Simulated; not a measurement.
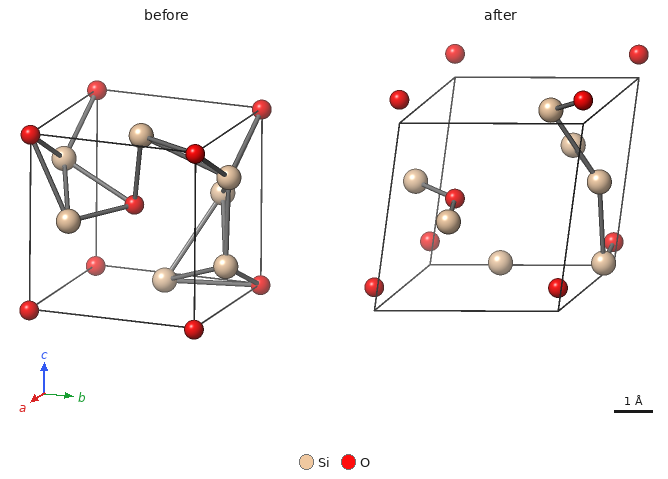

The structure of crystalline Si3O (built on the A15_223 type) (coarse preliminary run) before (left) and after (right) a relaxation, at one scale.

The picture is a ball-and-stick view of the cell of the calculation, reduced to other axes, seen slightly off an axis. Lengths and directions refer to the drawn axes.

Case: A15 type (Pm-3n, No. 223); cell x1, atoms moved at random (sigma 0.15 Å) and cell strained at random (1.5 %), then relaxed without symmetry.

Theory: DFT PBE, scalar-relativistic, plane waves, PAW. Settings: plane-wave cutoff 420 eV; k-point mesh 6 × 6 × 6; occupations gaussian; smearing width 0.1 eV; no spin polarisation; cell and atoms relaxed; force threshold 0.015 eV/Å; at most 120 steps.

**What changed between the two?**

The run was cut off at its time limit before the relaxation converged, so the last structure is only a point on the way. The atom that moves furthest relative to the cell is an O atom (1.11 Å along [1 −1 0]). By element the largest moves are O 1.11 Å, Si 0.99 Å. Cell: a 4.719 → 4.316 Å (−8.6 %), b 4.742 → 5.387 Å (+13.6 %), c 4.877 → 5.286 Å (+8.4 %), α 90.6° → 77.0°, β 91.1° → 93.9°, γ 91.1° → 87.5°. Volume +9.3 %. Among the contacts that change: Si–Si 2.846 → 4.324 Å, O–Si 2.563 → 4.004 Å, Si–Si 3.011 → 4.277 Å, Si–Si 2.132 → 3.364 Å. Near contacts open: Si–Si (2.13 → 3.36 Å). Bond angles that change, for instance: Si–Si–Si 164.0° → 111.2°, Si–Si–Si 121.8° → 158.1°, Si–Si–Si 116.3° → 151.6°. The space group stays P1 (No. 1). The energy falls by 920 meV per atom in 12 geometry steps. The largest force component goes from 3.8 to 1 eV/Å. The pressure goes from 1.72 to 1.20 GPa.

The PBE cell relaxation behind this (8 atoms in its input) was stopped at its time limit after 7 min of wall time on one thread of Intel Xeon Platinum 8375C (Ice Lake), with a peak memory of 0.57 GiB. Launch command: `dft run input.yaml --threads 1 --pin off --max-ram 2560MiB --backend cpu --events-out ev --progress --plain --runs-dir out`. The host was shared, and the program was a development build.
